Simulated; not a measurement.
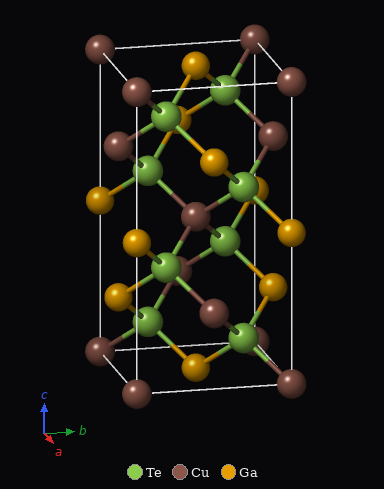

An orthographic ball-and-stick view of the structure, slightly off an axis. The conventional unit cell is outlined; an atom on or near a face, edge or corner is repeated at each equivalent position. Cell: a = 6.00 Å, b = 6.00 Å, c = 11.85 Å, α = 90.00°, β = 90.00°, γ = 90.00°.

Shown is a generated cell, made by putting these elements into a known structure type (the compound may or may not exist in this form), as it stood before any relaxation. It was run through an electronic-structure code as a DFT input.

Q: Describe the arrangement of the atoms.

A: The structure is one of GaCuTe$_{2}$. It is body-centred tetragonal, space group I-42d (No. 122). Prototype: chalcopyrite. The cell holds 16 atoms (4 Ga, 4 Cu, 8 Te), Z = 4. The neighbours of Te are two Cu and two Ga in a tetrahedral arrangement (about 2.6 Å to Cu, 2.6 Å to Ga). About every Cu there are four Te in a tetrahedral arrangement at about 2.6 Å. Ga is linked to four Te in a tetrahedral arrangement at about 2.6 Å. The bonds build a three-dimensional framework.

Computational set-up: unnamed code, DFT, PAW plane waves, PBE, a cutoff energy of 420 eV, k-points about 0.23 Å⁻¹ apart, Gaussian smearing of 0.043 eV, no spin polarisation.

Q: What is the band gap, if any?

A: A semiconductor at this level, with a gap of 0.58 eV on the k-mesh.

Q: List the Bader charges.

A: Ga +0.62 e; Cu +0.16 e; Te -0.39 e.

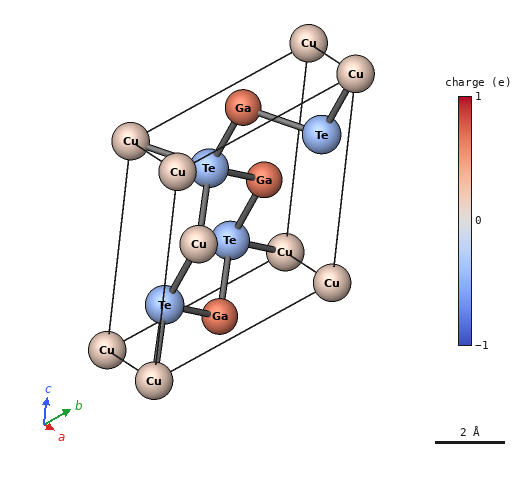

The atoms coloured by those charges. The run's cell of 8 atoms is drawn, so axes and origin can differ from the first picture.

Q: Is the structure relaxed at this level of theory?

A: No. The largest force is 0.72 eV/Å, on Te. The pressure is 3.5 GPa, so the cell would expand.

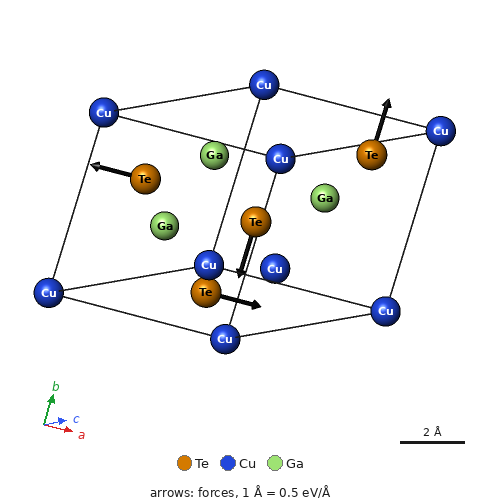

The forces as arrows. The run's cell of 8 atoms is drawn, so axes and origin can differ from the first picture.

Timing: the run behind this (8 atoms in its input) took 2 min on one thread (processor not recorded). The program was a development build.
